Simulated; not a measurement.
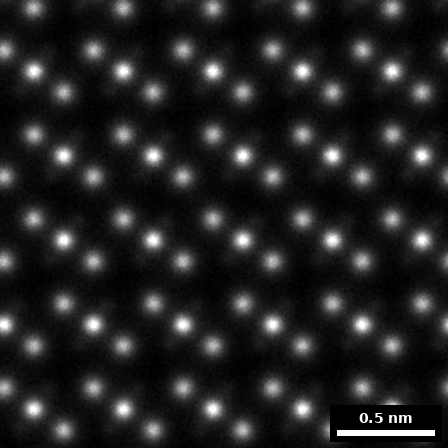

iDPC-like image of Sr2H6Os (Fm-3m, No. 225) along [110]. Simulated as the projected potential of neutral atoms (B = 0.5 Å²) blurred by a 0.50 Å probe, the thin-sample limit of integrated differential phase contrast. Shot noise was added.

One planar defect was built into the perfect crystal by geometry alone, without relaxation. Host structure: coordinates from a relaxation with DFT, PAW plane waves, pbesol; the starting structure was generated, so it need not be a known form of this composition.

### Where does the periodic pattern break, and how?

A planar fault (a stacking fault or antiphase boundary) runs horizontally about 10 Å below the top edge. The part above it is shifted along the boundary by 1/3 of the 4.62 Å repeat of the rows (1.5 Å to the right, the same as 3.1 Å to the left); both parts keep the same orientation.

Run time: the run behind this (9 atoms in its input) took 48 s (wall time) on 2 threads of Arm Neoverse V1. The host was shared with other jobs. The program was a development build.
